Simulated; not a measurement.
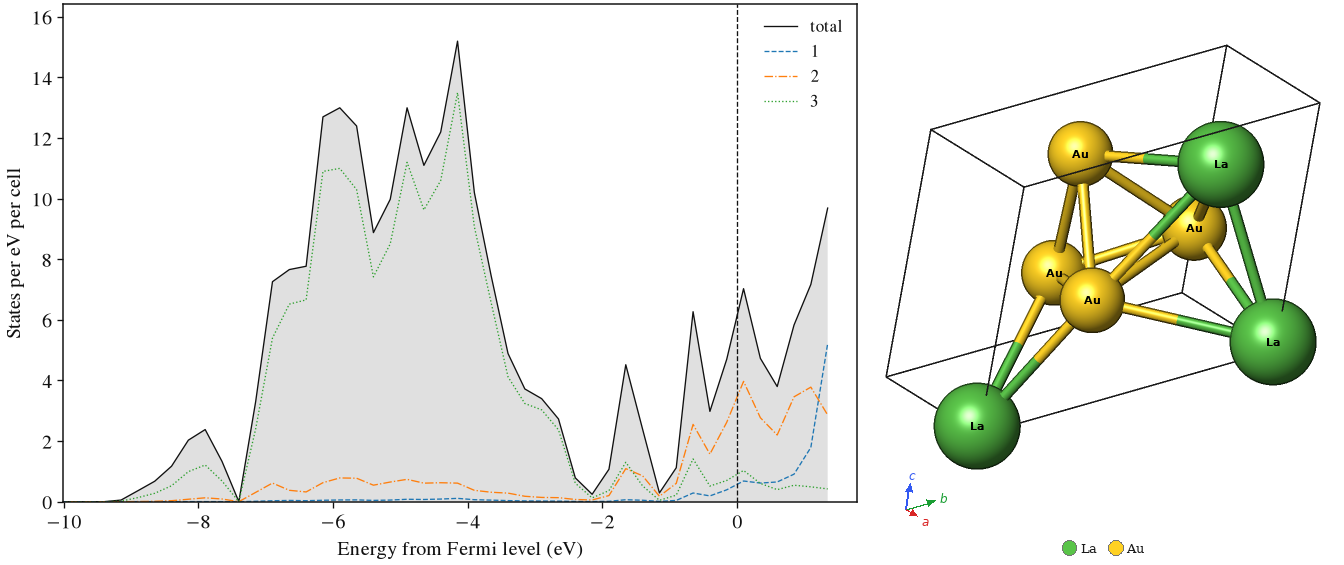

Density of states, beside the structure. Energies are counted from the Fermi level. The partial curves are projected on Löwdin-orthogonalised atomic shells.

Structure: LaAu2, space group P1 (No. 1), 6 atoms in the cell, a structure borrowed from another compound.

DFT with PBE, PAW plane waves, no spin polarisation, 4×4×4 k mesh, 420 eV cutoff, Fermi-Dirac smearing of 0.024 eV.

**Assign each number in the legend. The candidates: Au 5d, La 4f, La 5d.**

1 is La 4f; 2 is La 5d; 3 is Au 5d.

**What is the density of states at the Fermi level?**

It is a metal. The density of states at the Fermi level is about 5.9 per eV and cell (mean within 0.25 eV), or 0.98 per atom.

The structure was built from a prototype or by substitution, so it need not be a known phase. The atoms aren't at rest in this cell (largest force 2.1 eV/Å), so the relaxed material can differ. The cell is at 17 GPa in this functional. Spin-orbit coupling is left out, which matters for Au.

The run behind this (6 atoms in its input) took 2.1 min (wall time) on one thread (processor not recorded). The program was a development build.
